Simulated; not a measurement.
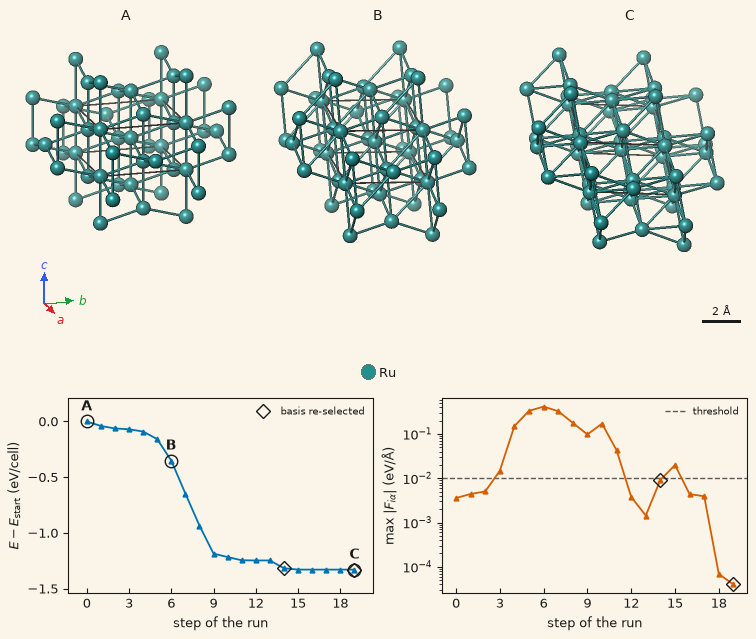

Frames of a relaxation of solid Ru (a generated structure, set up in I4_1/amd), marked on the history of the run. A ball-and-stick model of the conventional cell (2 times the calculation's cell), seen slightly off an axis. Lengths and directions refer to the drawn axes.

Phase: beta-Sn type.

Level of theory: DFT, PBEsol, plane waves (420 eV) with PAW, scalar-relativistic. (plane-wave cutoff 420 eV; k-point mesh 14 × 14 × 10; occupations fermi dirac; smearing width 0.1 eV; no spin polarisation; cell and atoms relaxed; force threshold 0.01 eV/Å; at most 60 steps)

Describe the path.

Answer. The largest moves relative to the cell, 0.15 Å, are those of Ru atoms. Cell: a = b 4.707 → 4.968 Å (+5.5 %), c 2.570 → 2.692 Å (+4.8 %), α 90.0° → 105.7°, β 90.0° → 105.7°, γ 90.0° → 105.9°. Volume +0.3 %. Near-neighbour distances that change, for instance: Ru–Ru 3.568 → 2.675 Å, Ru–Ru 3.042 → 2.536 Å, Ru–Ru 2.439 → 2.644 Å, Ru–Ru 2.570 → 2.692 Å. New bonds form: Ru–Ru (3.57 → 2.67 Å). Among the angles between lasting bonds that change: Ru–Ru–Ru 94.0° → 60.8°, Ru–Ru–Ru 74.7° → 57.9°, Ru–Ru–Ru 105.3° → 122.1°. The space group (tolerance 0.01 Å) goes from I4_1/amd (No. 141) to Cmcm (No. 63). The energy falls by 1.329 eV per cell of the calculation in 17 accepted moves (19 points after the start). The largest force component goes from 0.0036 to under 0.0001 eV/Å. The pressure goes from 12.34 to 0.00 GPa. The SCF was repeated twice at an unchanged geometry on a basis and grid sized afresh for the cell, which shifted the energy by 69.9 meV per cell of the calculation at most. The program noted that a PAW file was made for another functional than the run's. From step 0 to 6: Ru atoms move most (0.08 Å), volume +3.6 %, energy −0.351 eV per cell of the calculation. From step 6 to 19: Ru atoms move most (0.06 Å), volume −3.2 %, energy −0.978 eV per cell of the calculation.

```
step  E − E(0), meV/atom  largest force component, eV/Å  pressure, GPa  volume, Å³/atom                      note
   0                0.00                         0.0036          12.34           14.233                          
   1              -20.30                         0.0044          -7.24           15.301                          
   2              -31.33                         0.0050          -1.42           14.949                          
   3              -35.07                         0.0147          -1.03           14.949                          
   4              -45.10                         0.1509           1.17           14.892                          
   5              -79.26                         0.3334           1.46           14.827                          
   6             -175.60                         0.4147          -0.21           14.749                          
   7             -323.22                         0.3276           0.09           14.537                          
   8             -466.99                         0.1781           3.11           14.247                          
   9             -592.59                         0.0976           2.34           14.079                          
  10             -608.04                         0.1716          -2.91           14.166                          
  11             -622.46                         0.0429           0.79           14.044                          
  12             -623.27                         0.0038          -0.04           14.068                          
  13             -623.27                         0.0014          -0.01           14.067                          
  14             -658.23                         0.0092           4.23           14.067  same geometry, new basis
  15             -664.18                         0.0199           0.77           14.229                          
  16             -664.30                         0.0044           0.03           14.269                          
  17             -664.30                         0.0039           0.03           14.271                          
  18             -664.30                         0.0001           0.00           14.272                          
  19             -664.36                         0.0000           0.00           14.272  same geometry, new basis
```

Run time: the PBEsol relaxation behind this (2 atoms in its input) needed 87 s of wall time on 2 threads of Intel Xeon 6975P-C (Granite Rapids). The host was shared with other jobs. The program was a development build.
